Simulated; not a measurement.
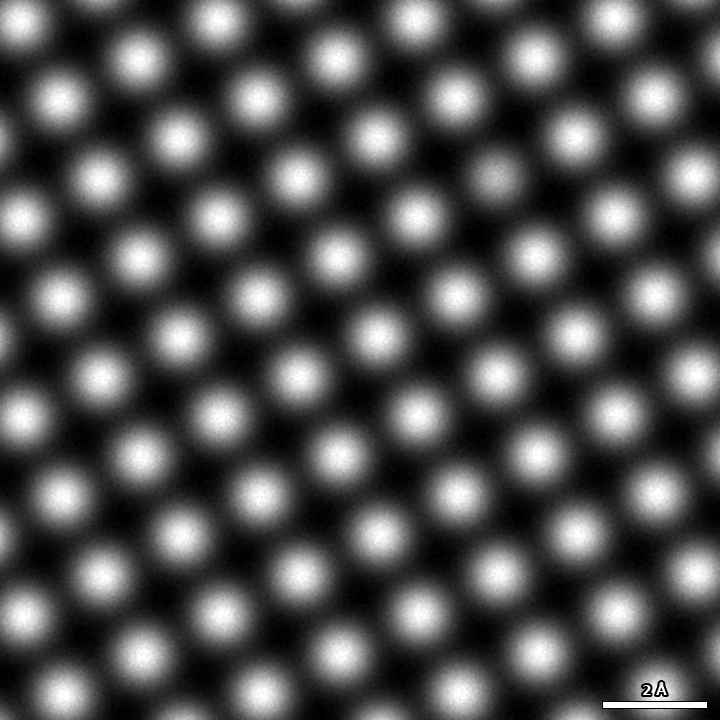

Dark-field STEM-like image of ThN (Cmcm, No. 63) along [010]. The image is simulated as a sum over atoms of Z^1.6, blurred by a 0.93 Å probe (no channelling). The probe carries 25 % of its weight in a tail 2.5 times as wide. Shot noise was added.

The sample is 4 repeats (54.9 Å) thick. One point defect was put into the perfect crystal, without relaxing the atoms around it. Brightness is counted from the darkest point of the image. Host structure: the geometry relaxed at fixed volume with DFT PBE, scalar-relativistic, plane waves, PAW; the starting structure was generated, so it need not be a known form of this composition.

Question: Where is the defect (in Å from the left and the top edge), and what does its contrast suggest?

Answer: At about 10 Å from the left and 3 Å from the top. The column is dimmer, which points to a vacancy or a lighter atom. The column holds 8 atoms (Th + N) through the sample, and one Th atom is missing, so its peak drops to about 75 % of that of its equals.

Timing: the PBE fixed-volume relaxation behind this (4 atoms in its input) took 79 s of wall time on 2 threads of Arm Neoverse V1. The command was `dft run input.yaml --threads 2 --pin off --max-ram 3072MiB --backend cpu --events-out ev --progress --plain --runs-dir out`. The host was shared with other jobs. The program was a development build.
